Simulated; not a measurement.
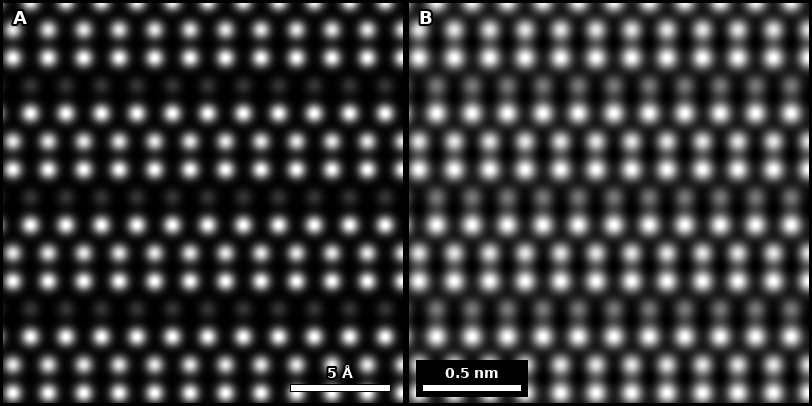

Two simulated images of the same area of AlGaAs$_{2}$ (P-4m2, No. 115) along [210], with a probe of 0.75 Å. One is incoherent Z contrast (Z^1.7 per atom), the other the projected potential of neutral atoms blurred by the probe (iDPC-like, thin sample). Brightness is counted from the darkest point of the image. Structure used: the end point of a relaxation with DFT, PBE, plane waves, PAW; the starting structure was generated, so it need not be a known form of this composition.

Which panel is which, and how can one tell?

A is the Z-contrast image and B the potential image. The columns of 1 Al per repeat reach about 20 % of the brightest peak (1 As) in A but about 47 % in B, mainly since the potential grows much more slowly with atomic number.

Run time: the PBE relaxation behind this (4 atoms in its input) took 20 s on 2 threads (processor not recorded). The program was a development build.
